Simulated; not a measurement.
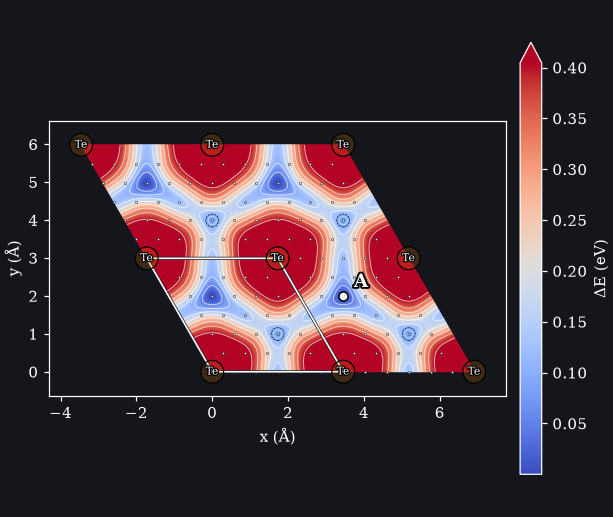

Pt on a two-dimensional sheet of Te₂W of the 1T type (3 atoms of substrate and one adsorbate in a 1 × 1 cell). Pt is moved over the surface cell; relaxed at each place: the height of the adsorbate's atoms; substrate rigid; the origin of the map has the adsorbate above Te2. Places are given modulo a cell vector. The map is drawn in real space over the plane of the surface. The scan uses a 6 × 6 grid; 10 points were computed and 26 follow by symmetry. Energies are in eV, from the lowest grid point. With one adsorbate in each 1 × 1 cell, its nearest image is 3.5 Å away, so neighbouring adsorbates interact. Computed with DFT PBE+D3(BJ), scalar-relativistic, plane waves, PAW. Settings: cutoff 420 eV, k-mesh 9×9×1, gaussian smearing 0.1 eV, spin-polarised.

In the figure: a smooth colour map with a few white contour lines, dots at the grid points, labelled circles for the atoms of the top layer and small ones for the second layer, the outline of one cell of the 2 × 2 shown, one colour for all values above the top of the scale, the point A. Between grid points the surface is interpolated.

Q: What is the easiest way out of the well at A, and how high is the barrier?

A: The easiest path leads from the well at a threefold hollow over a third-layer Te atom, (2/6, 4/6) of the cell vectors to the well at a threefold hollow over a second-layer W atom, (4/6, 2/6) of the cell vectors, about 0.09 eV higher. Its highest point lies about 0.16 eV above the bottom of the first well on the interpolated surface, at about (0.85, 0.43) of the cell vectors. Seen from the upper well the barrier is about 0.072 eV. This is the barrier on the constrained surface; relaxing the other coordinates would change it.

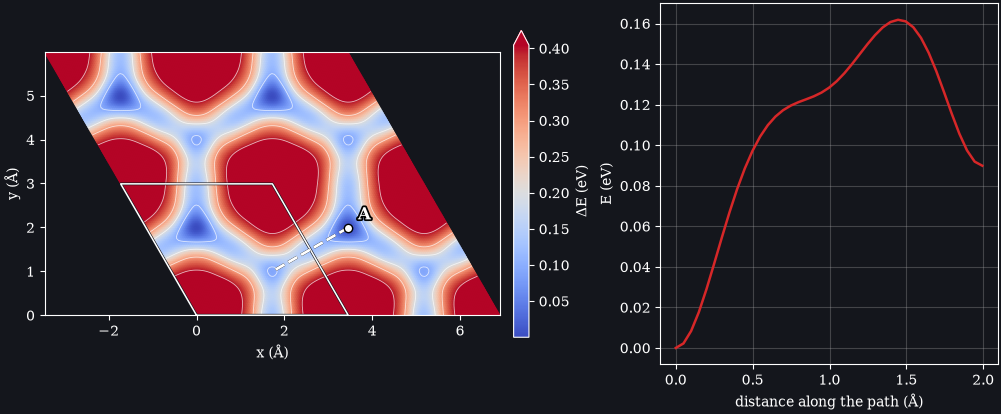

The picture shows a smooth colour map with a few white contour lines, a line along the lowest path, the outline of one cell of the 2 × 2 shown, one colour for all values above the top of the scale, the energy along the path at the right. Between grid points the surface is interpolated.

PAW datasets: the set soft_1.

Timing: the run behind this (4 atoms in its input) took 27 min on 2 threads of Arm Neoverse N1. Launch command: `dft run input.yaml --threads 2 --pin off --max-ram 6144MiB --backend cpu --events-out ev --progress --plain --runs-dir out`. The host was shared with other jobs. The program was a development build.
